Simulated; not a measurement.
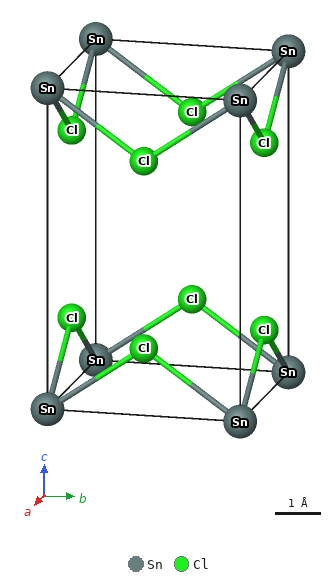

Lattice vibrations of a crystal of SnCl4 (a generated structure), space group P4/mmm (No. 123), at the zone centre. A ball-and-stick model of the cell of the calculation, seen slightly off an axis.

Level of theory: DFT PBE, scalar-relativistic, plane waves, PAW.

Input
```yaml
crystal:
  lattice:
    - [4.4944775045, 0.0, 0.0]
    - [0.0, 4.4944775045, 0.0]
    - [0.0, 0.0, 7.5171460111]
  atoms:
    - { symbol: Sn, position: [0.0, 0.0, 0.0] }
    - { symbol: Cl, position: [0.5, 0.0, 0.2083390942] }
    - { symbol: Cl, position: [0.0, 0.5, 0.7916609058] }
    - { symbol: Cl, position: [0.5, 0.0, 0.7916609058] }
    - { symbol: Cl, position: [0.0, 0.5, 0.2083390942] }
basis:
  ecutwfc: 420
kpoints:
  mp_grid: { grid: [8, 8, 6] }
hamiltonian:
  xc: pbe
scf:
  occupations: { method: fermi_dirac, width: 0.15 }
output:
  eigenvalues: true
phonons:
  method: dfpt
  eigenvectors: true
  qmesh: [2, 2, 1]
  temperatures: { t_max: 1000, t_step: 100 }
  qpath:
    path:
      - [[0.0, 0.0, 0.0], [0.0, 0.5, 0.0], [0.5, 0.5, 0.0], [0.0, 0.0, 0.0], [0.0, 0.0, 0.5], [0.0, 0.5, 0.5], [0.5, 0.5, 0.5], [0.0, 0.0, 0.5]]
      - [[0.0, 0.5, 0.0], [0.0, 0.5, 0.5]]
      - [[0.5, 0.5, 0.0], [0.5, 0.5, 0.5]]
    npoints: 8
```

Launched with:
```bash
dft run input.yaml --threads 1 --pin off --max-ram 2048MiB --backend cpu --events-out ev --progress --plain --runs-dir out
```

The frequencies depend somewhat on the k-mesh and the smearing.

**Which optical modes does it have, at what frequencies, and is it stable there?**

The calculation's cell holds 5 atoms, so there are 12 optical modes, in 8 levels. The optical modes span 2E_g + 2E_u + B₂u + A₂u + B₁g + A₁g. Three levels are unstable (imaginary frequency).

```tsv
level	symmetry	frequency (cm⁻¹)	activity
1	E_g	97i	Raman-active
2	E_u	38i	infrared-active
3	B₂u	25i	silent
4	A₂u	160	infrared-active
5	E_g	167	Raman-active
6	E_u	183	infrared-active
7	B₁g	206	Raman-active
8	A₁g	211	Raman-active
```

The crystal is a metal, so free carriers screen the infrared response.

The modes drawn as arrows (one member of each degenerate set), 6 of the levels:

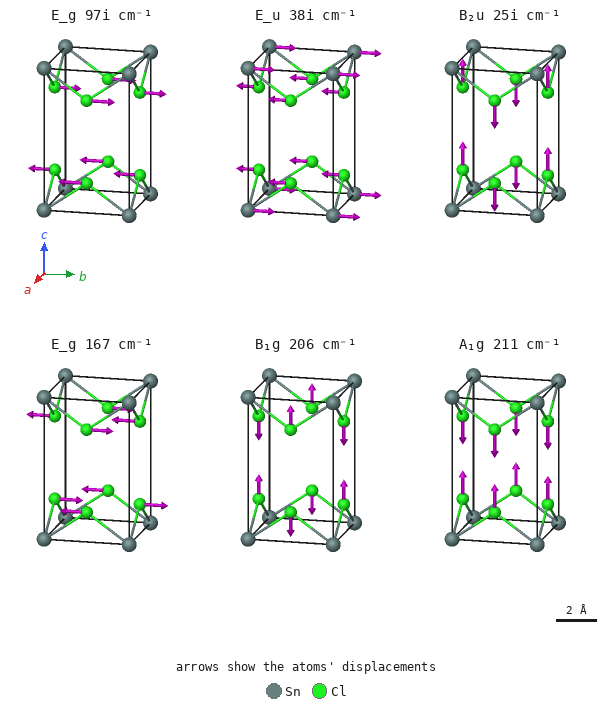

Cost: the PBE phonon run behind this took 7.6 min of wall time on one thread of Intel Xeon Platinum 8488C (Sapphire Rapids), with a peak memory of 1.3 GiB. The host was shared, and the program was a development build.
